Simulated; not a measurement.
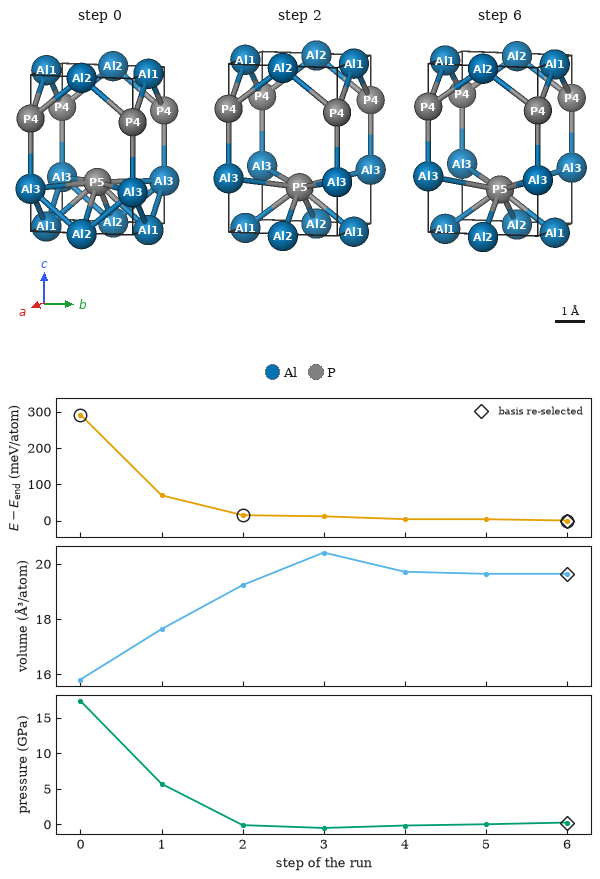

Frames of a relaxation of a crystal of Al₃P₂ (a generated structure, set up in P4mm) (coarse preliminary run), marked on the history of the run. A ball-and-stick model of the cell of the calculation, seen slightly off an axis.

The calculation used DFT PBE, scalar-relativistic, plane waves, PAW.

Input
```yaml
crystal:
  lattice:
    - [3.77240004, 0.0, 0.0]
    - [0.0, 3.77240004, 0.0]
    - [0.0, 0.0, 5.55628819]
  atoms:
    - { symbol: Al, position: [0.5, 0.0, 0.99346125] }
    - { symbol: Al, position: [0.0, 0.5, 0.99346125] }
    - { symbol: Al, position: [0.0, 0.0, 0.27213845] }
    - { symbol: P, position: [0.0, 0.0, 0.72112864] }
    - { symbol: P, position: [0.5, 0.5, 0.28981033] }
basis:
  ecutwfc: 420
kpoints:
  mp_grid: { grid: [4, 4, 4] }
hamiltonian:
  xc: pbe
scf:
  occupations: { method: gaussian, width: 0.1 }
  lower_state_search: "off"
output:
  forces: true
  stress: true
  eigenvalues: true
relax:
  adjacent_minimum: "off"
  f_tol: 0.04
  max_steps: 70
  cell: { stress_tol: 0.4 }
```

Command:
```bash
dft run input.yaml --threads 1 --pin off --max-ram 2560MiB --backend cpu --events-out ev --progress --plain --runs-dir out
```

Q: Describe the path.

A: P5 moves most relative to the cell: 0.37 Å along −c. Largest moves by element: P 0.37 Å, Al 0.36 Å. The volume changes by +24.2 %, with a = b 3.772 → 4.051 Å (+7.4 %), c 5.556 → 5.985 Å (+7.7 %). Some distances before and after: Al1–Al3 2.440 → 2.912 Å, Al3–P5 2.669 → 2.932 Å, Al1–P4 2.418 → 2.471 Å, Al3–P4 2.495 → 2.477 Å. Bond angles that change, for instance: P5–Al1–P5 97.8° → 108.1°, Al1–P5–Al1 97.8° → 108.1°, P4–Al1–P4 102.5° → 110.1°. The space group stays P4mm (No. 99). The energy falls by 292 meV per atom in 5 accepted moves (6 points after the start). Largest force component: 4.4 eV/Å at the start, 0.024 eV/Å at the end. Pressure: 17.36 GPa at the start and 0.27 GPa at the end. The SCF was repeated once at an unchanged geometry on a basis and grid sized afresh for the cell, which shifted the energy by 3.6 meV per atom at most. Energy changes below include the shifts from bases selected anew. From step 0 to 2: Al and P atoms move most (0.29 Å), volume +21.6 %, energy −277 meV per atom. From step 2 to 6: P5 moves most (0.08 Å), volume +2.1 %, energy −14.8 meV per atom.

Limits of the set-up: the k-point mesh may be coarse for a cell with partly filled bands.

Timing: the PBE cell relaxation behind this (5 atoms in its input) took 17 s (wall time) on one thread of Intel Xeon Platinum 8488C (Sapphire Rapids), with a peak memory of 0.39 GiB. The host was shared with other jobs. The program was a development build.
